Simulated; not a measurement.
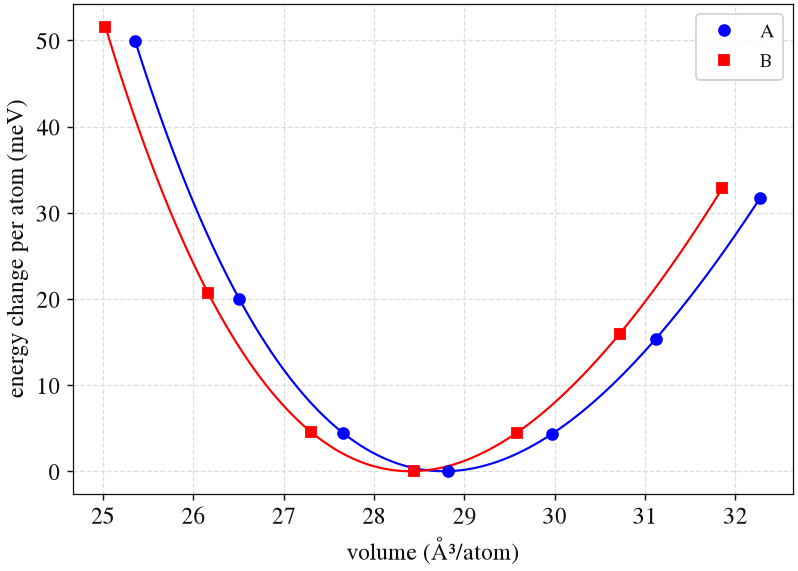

The figure compares two calculations of the energy against volume, each curve from its own zero. The first is for In, space group P6_3/mmc (No. 194).

The cell holds 4 atoms.

Method: plane-wave DFT, scalar-relativistic PAW made under PBE with cores redone for the functional, no dispersion; the given relaxed cell is scaled uniformly, energy at zero smearing counts from the unscaled cell, pressure at the given Fermi-Dirac smearing is positive in compression. Level: revPBE, no spin polarisation.

wave cutoff 420 eV; smearing width 0.1 eV; k mesh 12×12×4.

In the second, the level changes from revPBE to RPBE, each curve being scaled from that level's own relaxed cell.

Q: Which of A and B is the second calculation, and what did the change do?

A: A. The equilibrium volume rises from 28.40 to 28.77 Å³/atom (+1.3 %) and the bulk modulus falls from 31.8 to 30.3 GPa (−4.7 %).

V0 and the bulk modulus come from third-order Birch–Murnaghan fits.

Wall-clock times with 4 atoms in the input: RPBE equation of state (7 runs), 5.2 to 10 s each on 2 threads of Arm Neoverse V1; revPBE equation of state (7 runs), 5.4 to 8.6 s each on 2 threads of Arm Neoverse V2. Each time covers all that its run computed. The hosts were shared with other jobs. The program was a development build.
